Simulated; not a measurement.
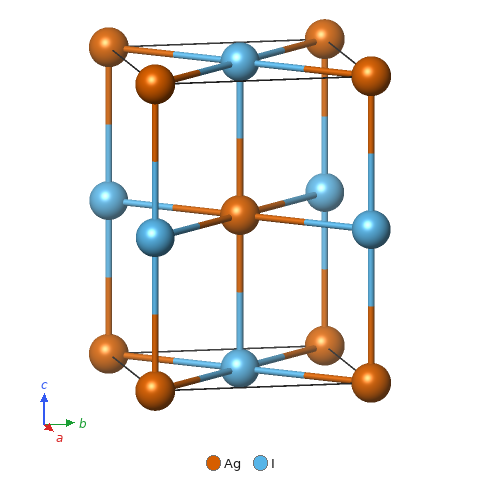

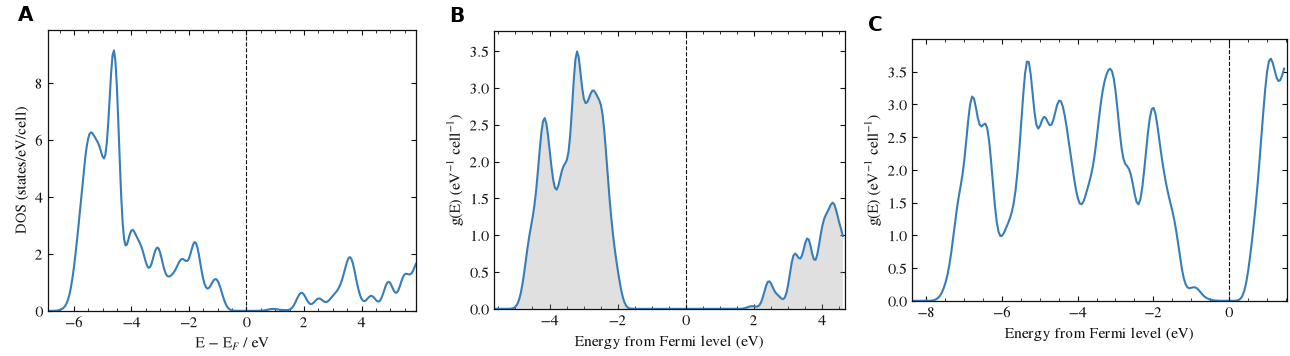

The first picture shows a structure, the second three computed total densities of states of different materials (energies from the Fermi level, put mid-gap where there is a gap; curves built from the levels of the k mesh are broadened by Gaussians of 0.3 to 0.4 eV). The structure was calculated with DFT, HSE06, plane waves, PAW, no spin polarisation.

**Which plot belongs to the structure shown?**

A. The structure is AgI, space group Immm (No. 71), 2 atoms in the cell, rocksalt type, shear (xy) strain −0.9%, and the calculation gives a gap of 1.8 eV. The others: B is Li2S, space group Fm-3m (No. 225), 3 atoms in the cell, antifluorite type, hydrostatic strain +0.5% (r2SCAN, gap 3.9 eV); C is MoS2, space group P1 (No. 1), 3 atoms in the cell, 3R (MoS2) bulk type, shear (xy) strain +5.2% (r2SCAN, gap 1.1 eV).

Wall time of the runs: r2SCAN single point (2 runs, 3 atoms), 2 to 35 s each on 2 to 4 threads; HSE06 single point (2 atoms), 51 s on 4 threads. The processor wasn't recorded. This isn't a like-for-like benchmark. The program was a development build.
